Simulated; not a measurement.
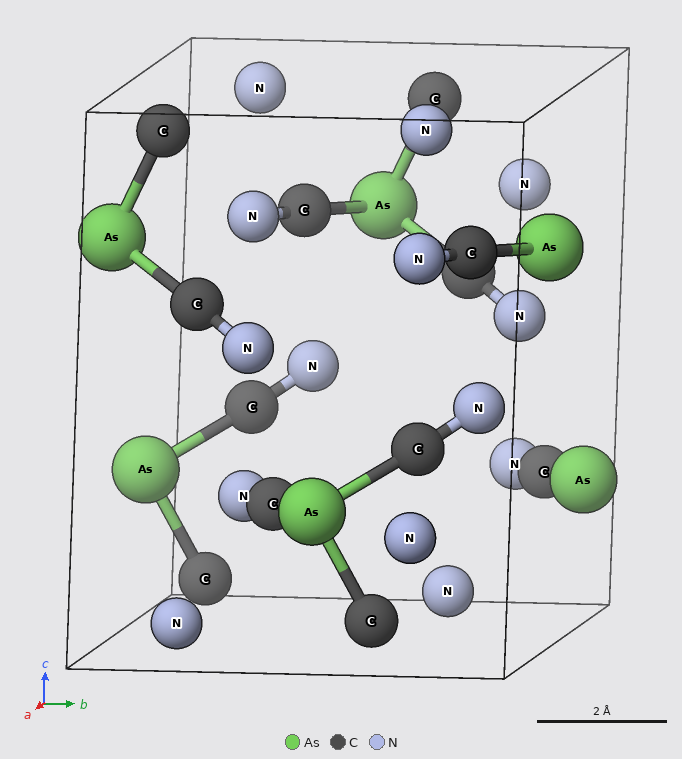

Ball-and-stick representation of a periodic structure, projected slightly off an axis. Lines trace the edges of the conventional unit cell.

Cell constants: a = 9.19 Å, b = 6.90 Å, c = 8.66 Å, α = 90.00°, β = 101.54°, γ = 90.00°.

The composition is AsC$_{3}$N$_{3}$.

**What kind of lattice is this?**

Base-centred monoclinic.

**What does the coordination shell of As look like?**

Each As has three C in a trigonal pyramidal arrangement at about 2.0 Å.

**Which atoms are bonded to N?**

One C at about 1.2 Å.

**How do the bonded atoms link up through the crystal?**

The bonds build separate AsC3N3 groups.

The structure comes from a structure as deposited in the Crystallography Open Database. The cell was then strained or its atoms displaced on purpose. The atoms were relaxed in a fixed cell with DFT, PBE, plane-wave PAW, scalar-relativistic.

Cost: the run behind this (14 atoms in its input) needed 2.5 min (wall time) on one thread (processor not recorded). Launch command: `dft run input.yaml --threads 1 --pin off --max-ram 3072MiB --backend cpu --events-out ev --progress --plain --runs-dir out`. The program was a development build.
